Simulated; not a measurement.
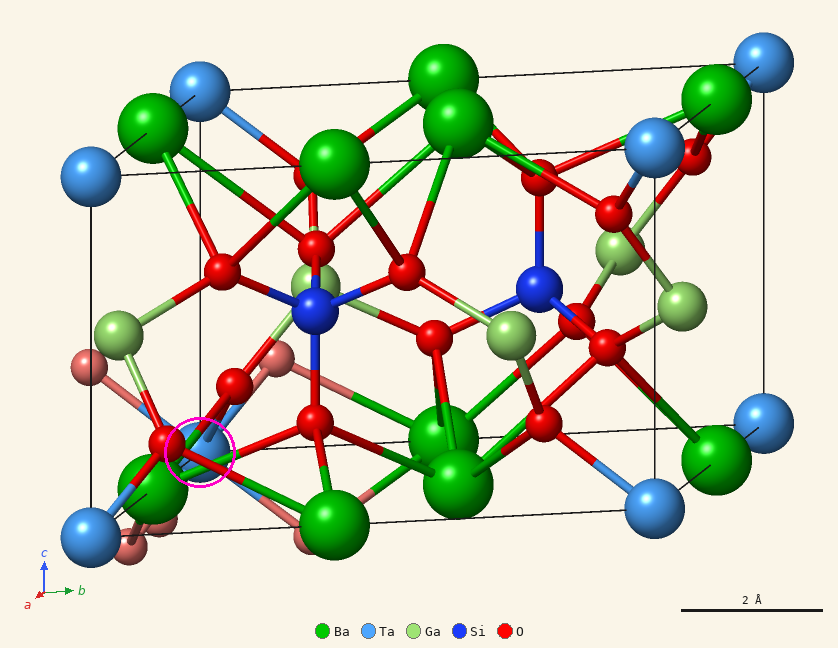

A ball-and-stick rendering, viewed slightly off an axis. The edges of the conventional unit cell are marked. The neighbours of the ringed atom that lie outside the box are added in fainter colours.

The cell measures a = 8.51 Å, b = 8.51 Å, c = 5.19 Å, α = 90.00°, β = 90.00°, γ = 120.00°.

The composition is Ba₃TaGa₃Si₂O₁₄.

What lies around Ga?

Four O in a distorted tetrahedral arrangement at about 1.8 Å.

Describe the environment of the Si atoms.

Four O in a distorted tetrahedral arrangement at about 1.6 to 1.7 Å.

What is the topology of the bonding, in broad terms?

The bonds build a three-dimensional framework.

Source of the structure: a measured structure from the Crystallography Open Database. Earlier steps of the study may have refined or changed the cell and positions. A calculation with the program used it as input.

Time and hardware: the run behind this (23 atoms in its input) took 13 min of wall time on 2 threads of Arm Neoverse V2, with a peak memory of 3.8 GiB. The host was shared, so the time is rough. The program was a development build.
